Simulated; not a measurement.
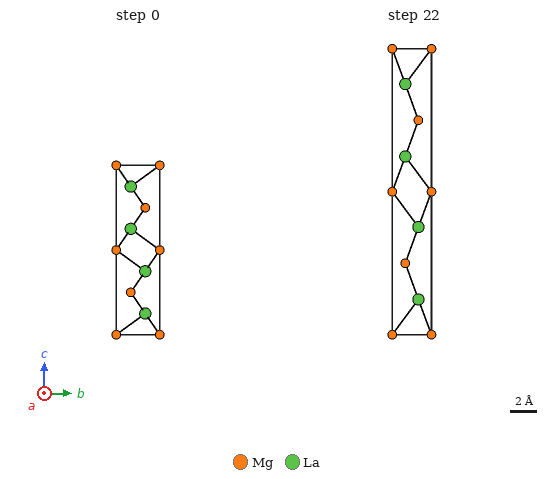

The structure of a crystal of LaMg (a generated structure, set up in P6_3/mmc) before (left) and after (right) a relaxation, at one scale.

A ball-and-stick model of the cell of the calculation, reduced to other axes, seen along the a axis. Lengths and directions refer to the drawn axes.

These are results of DFT, PAW plane waves, PBE, not measurements.

Input
```yaml
crystal:
  lattice:
    - [2.009883, 3.481216, 0.0]
    - [-2.009883, 3.481216, 0.0]
    - [0.0, 0.0, 13.54606]
  atoms:
    - { symbol: Mg, position: [0.0, 0.0, 0.0] }
    - { symbol: Mg, position: [0.0, 0.0, 0.5] }
    - { symbol: Mg, position: [0.3333, 0.3334, 0.75] }
    - { symbol: Mg, position: [0.6666, 0.6667, 0.25] }
    - { symbol: La, position: [0.3333, 0.3334, 0.125] }
    - { symbol: La, position: [0.6666, 0.6667, 0.625] }
    - { symbol: La, position: [0.3333, 0.3334, 0.375] }
    - { symbol: La, position: [0.6667, 0.6667, 0.875] }
  symmetry: { tolerance: 0.0003 }
kpoints:
  mp_grid: { grid: [5, 5, 2], shift: [0, 0, 0] }
magnetization:
  spin_polarized: false
scf:
  occupations: { method: fermi_dirac }
hamiltonian:
  pseudopotentials: { kind: paw }
  xc: pbe
basis:
  ecutwfc: 420
output:
  forces: true
  stress: true
  eigenvalues: true
relax:
  max_steps: 40
  cell: {}
```

Command:
```bash
dft run input.yaml --threads 1 --pin off --max-ram 2560MiB --backend cpu --events-out ev --progress --plain --runs-dir out
```

> Summarise the run.

Over 19 accepted moves (22 points after the start) the energy falls by 973 meV per atom. Largest force component: 0.13 eV/Å at the start, 0.0014 eV/Å at the end. Pressure: 22.60 GPa at the start and 0.00 GPa at the end. At 3 points the geometry stayed and the basis and grid were re-selected for the new cell (energy shift of 87.3 meV per atom at most each time). The largest moves relative to the cell, 0.037 Å, are those of La5, La6, La7 and La8. La5 goes along −c. Mg stays in place. Cell: a = b 4.020 → 3.624 Å (−9.9 %), c 13.546 → 22.872 Å (+68.8 %). Volume +37.2 %. Among the contacts that change: La5–La7 3.387 → 5.791 Å, Mg3–La6 2.873 → 3.572 Å, Mg1–La5 2.873 → 3.513 Å, La5–La5 4.020 → 3.624 Å. Among the angles between lasting bonds that change: La6–Mg3–La8 72.2° → 108.3°, La6–Mg3–La6 88.8° → 61.0°, La5–Mg1–La5 88.8° → 62.1°. The space group stays P6_3/mmc (No. 194).

The run behind this (8 atoms in its input) took 2.1 min of wall time on one thread of Intel Xeon 6975P-C (Granite Rapids), with a peak memory of 0.59 GiB. The host was shared, so the time is rough. The program was a development build.
